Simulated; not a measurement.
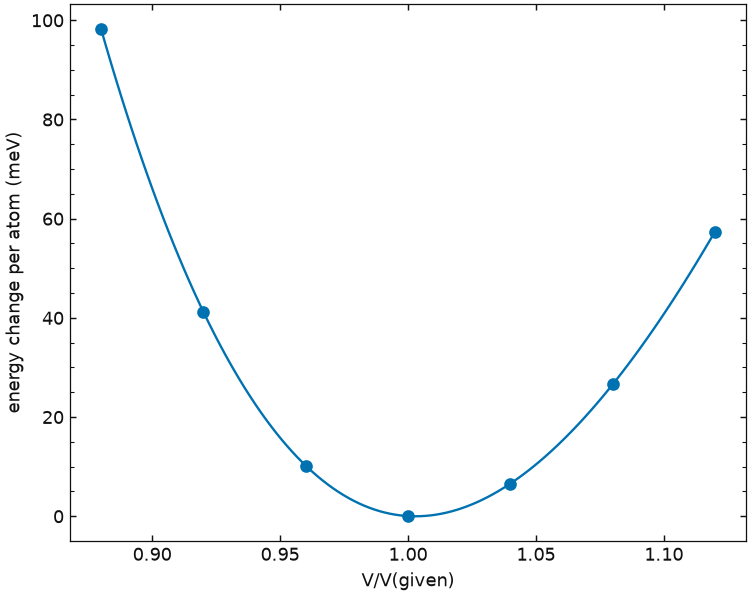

The figure shows the energy change per atom against V/V(given).

Calculation: plane-wave DFT, scalar-relativistic PAW made under PBE with cores redone for the functional, no dispersion; the given relaxed cell is scaled uniformly, energy at zero smearing counts from the unscaled cell, pressure at the given Fermi-Dirac smearing is positive in compression. Level: PBE, no spin polarisation.

For which of these solids was it computed?
A. Si, Pm-3m (No. 221), 16.2 Å³/atom
B. Mo, Fm-3m (No. 225), 16.0 Å³/atom
C. Nb, Pm-3m (No. 221), 20.1 Å³/atom

A, Si: energy change per atom from 0.00 meV to 98.26 meV, V0 16.25 Å³/atom, B0 102 GPa. The others give: Nb, energy change per atom from 0 meV to 137 meV, V0 20.04 Å³/atom, B0 133 GPa; Mo, energy change per atom from 0 meV to 214 meV, V0 16.04 Å³/atom, B0 239 GPa.

Cost: 21 timed runs behind this (PBE equation of state) needed 1.5 to 2.9 s of wall time each (median 2.2 s), on one thread of Intel Xeon Platinum 8259CL (Skylake/Cascade Lake). The hosts were shared, and the program was a development build.
